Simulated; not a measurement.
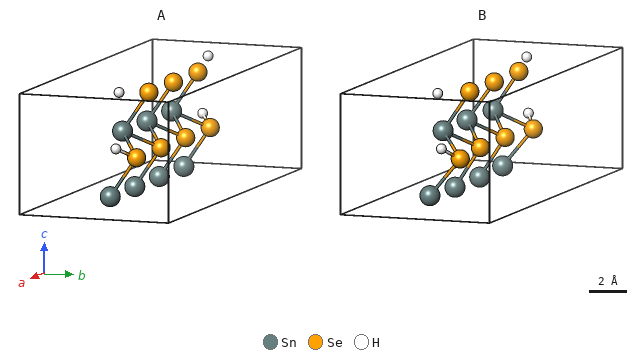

Two geometries of a wire of composition Sn7H4Se7, drawn at one scale. One is the start of a relaxation, the other its converged end. A ball-and-stick model of the cell of the calculation, with the vacuum cut short (origin shifted), seen slightly off an axis.

The calculation used DFT PBE, scalar-relativistic, plane waves, PAW. (plane-wave cutoff 420 eV; k-point mesh 1 × 1 × 5; occupations gaussian; smearing width 0.05 eV; no spin polarisation; cell relaxed at fixed a, b, alpha, beta, gamma; force threshold 0.02 eV/Å; at most 45 steps)

Which of the two is the end point?

Answer. Structure B is the relaxed one. Case: armchair ribbon, 7 formula units a period, edges capped with H. The largest moves relative to the centre of the atoms, 0.28 Å, are those of H atoms. By element the largest moves are H 0.28 Å, Se 0.16 Å, Sn 0.13 Å. Along the periodic axis the drawn cell goes c 6.780 → 6.782 Å (0.0 %). Near-neighbour distances that change, for instance: H–Sn 1.720 → 1.796 Å, Se–Sn 2.743 → 2.814 Å, Se–Sn 2.743 → 2.782 Å, Se–Sn 2.743 → 2.726 Å. Among the angles between lasting bonds that change: Se–Sn–Se 91.0° → 86.5°, Sn–Se–Sn 91.0° → 86.6°, Sn–Se–Sn 91.0° → 93.7°. Over 7 accepted moves (9 points after the start) the energy falls by 0.134 eV per cell of the calculation. The largest force component goes from 0.87 to 0.015 eV/Å. The line search rejected the trial step at point 1 of the run, counted from 0. At 1 point the geometry stayed and the basis and grid were re-selected for the new cell (energy shift of less than 0.05 meV per cell of the calculation at most each time). Cost: 4.1 min on 4 threads of Arm Neoverse V2 (shared host), peak memory 3 GiB.
